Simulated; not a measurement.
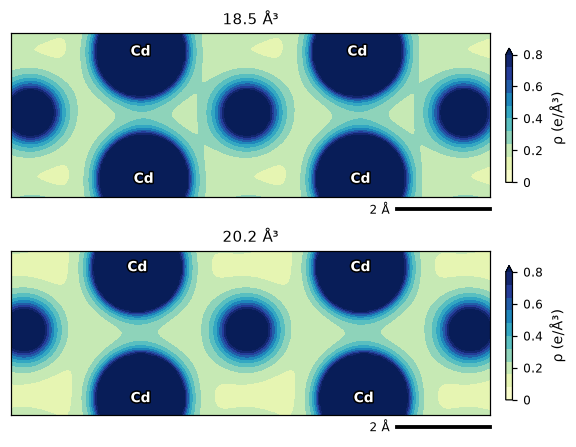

Cd. The valence electron density of cells scaled evenly to different volumes (given per atom above each panel), on the (011̄) plane of each (indices in the axes of the cell below), at one length scale and on one colour scale.

A generated structure, not necessarily the stable one.

Method: DFT, LDA (PW92), plane waves (420 eV) with PAW, scalar-relativistic.

Core electrons are frozen (PAW), and the valence fields are smoothed inside the atomic spheres.

The largest cell:

```cif
data_structure
_symmetry_space_group_name_H-M 'P 1'
_symmetry_Int_Tables_number 1
_cell_length_a 4.7704
_cell_length_b 4.7704
_cell_length_c 4.4215
_cell_angle_alpha 105.181
_cell_angle_beta 105.181
_cell_angle_gamma 140.507
_cell_volume 40.44
loop_
_atom_site_label
_atom_site_type_symbol
_atom_site_fract_x
_atom_site_fract_y
_atom_site_fract_z
_atom_site_occupancy
Cd1 Cd 0.98830 0.01170 0.00000 1
Cd2 Cd 0.76170 0.23830 0.50000 1
```

| volume (Å³/atom) | Cd–Cd contact in the plane (Å) | ρ at its midpoint (e/Å³) | pressure (GPa) | 
| --- | --- | --- | --- |
| 18.53 | 2.721 | 0.308 | 12.5 | 
| 19.38 | 2.762 | ? | ? | 
| 20.22 | 2.801 | 0.268 | 3.1 | 

Question: Estimate the missing row, and compare with the calculation.

Answer: Over the known rows ln ρ falls by 1.74 per Å of Cd–Cd distance (the line through the two), which gives 0.287 e/Å³ at 2.762 Å; the calculation gives 0.287 e/Å³. For the pressure, a straight line in volume between the neighbouring rows gives 7.8 GPa; the calculation gives 7.2, lower because pressure rises ever faster on compression.

Run times: 3 timed runs behind this (inputs of 2 atoms) took 32 to 36 s of wall time each, on 2 threads of Intel Xeon Platinum 8259CL (Skylake/Cascade Lake). The hosts were shared with other jobs. The program was a development build.
